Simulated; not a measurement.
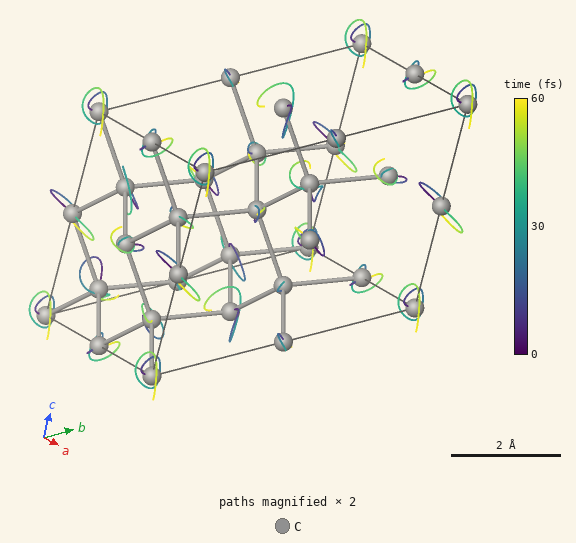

Molecular dynamics of a 16-atom cell of C, 60 fs long. The cell was cut from the diamond crystal. Lines trace each atom's path, coloured by time; spheres stand at the starting positions. The excursions are magnified 2 times. Seen slightly off an axis in the reduced simulation cell.

All numbers below come from an electronic-structure code, DFT PBE, scalar-relativistic, plane waves, PAW. Settings: plane-wave cutoff 420 eV; k-point mesh 3 × 3 × 3; Fermi-Dirac smearing 0.3 eV; low-accuracy preset; volume 1.05 times that of the reference crystal; constant energy (NVE); velocities drawn for 7000 K; time step 0.75 fs.

The input:
```yaml
accuracy: low
crystal:
  lattice:
    - [0.0, 3.628535, 3.628535]
    - [3.628535, 0.0, 3.628535]
    - [3.628535, 3.628535, 0.0]
  atoms:
    - { symbol: C, position: [0.0, 0.0, 0.0] }
    - { symbol: C, position: [0.125, 0.125, 0.125] }
    - { symbol: C, position: [0.0, 0.0, 0.5] }
    - { symbol: C, position: [0.125, 0.125, 0.625] }
    - { symbol: C, position: [0.0, 0.5, 0.0] }
    - { symbol: C, position: [0.125, 0.625, 0.125] }
    - { symbol: C, position: [0.0, 0.5, 0.5] }
    - { symbol: C, position: [0.125, 0.625, 0.625] }
    - { symbol: C, position: [0.5, 0.0, 0.0] }
    - { symbol: C, position: [0.625, 0.125, 0.125] }
    - { symbol: C, position: [0.5, 0.0, 0.5] }
    - { symbol: C, position: [0.625, 0.125, 0.625] }
    - { symbol: C, position: [0.5, 0.5, 0.0] }
    - { symbol: C, position: [0.625, 0.625, 0.125] }
    - { symbol: C, position: [0.5, 0.5, 0.5] }
    - { symbol: C, position: [0.625, 0.625, 0.625] }
basis:
  ecutwfc: 420.0
kpoints:
  mp_grid: { grid: [3, 3, 3] }
hamiltonian:
  xc: pbe
scf:
  occupations: { method: fermi_dirac, width: 0.3 }
  lower_state_search: "off"
md:
  timestep: 0.75
  n_steps: 80
  ensemble: nve
  temperature: 7000.0
  initial_velocities: maxwell_boltzmann
  seed: 886626
```

Run as
```bash
dft run input.yaml --threads 1 --pin off --max-ram 3072MiB --backend cpu --events-out ev --progress --plain --runs-dir out
```

**Describe the motion.**

In the second half of the run the atoms are, in the root-mean-square, this far from where they began (common drift taken out): C 0.17 Å. The run lasts only 60 fs, too short to tell vibration from diffusion. The mean temperature in the second half is 3463 K (standard deviation 922 K). The first frame carries almost no forces, so kinetic energy first flows into potential energy: the temperature drops from 7000 to 1141 K within 8.2 fs, and without a thermostat its mean stays below the start. The potential energy in the second half lies on average 431 meV per atom above the first frame. The total energy stays between 0 and 3.9 meV per atom of its start. A straight-line fit has a slope that amounts to +0.056 meV per atom over 60 fs (under 0.1 % of the mean kinetic energy), and the ripple about it is 0.5 % of the kinetic energy's fluctuation. With a drift under 2 % and a ripple under 7 %, the integration is accurate.

Limits of the set-up: the program's low-accuracy preset was used.

Timing: the PBE dynamics run behind this (16 atoms in its input) took 6 min on one thread of Arm Neoverse V2. The host was shared with other jobs. The program was a development build.
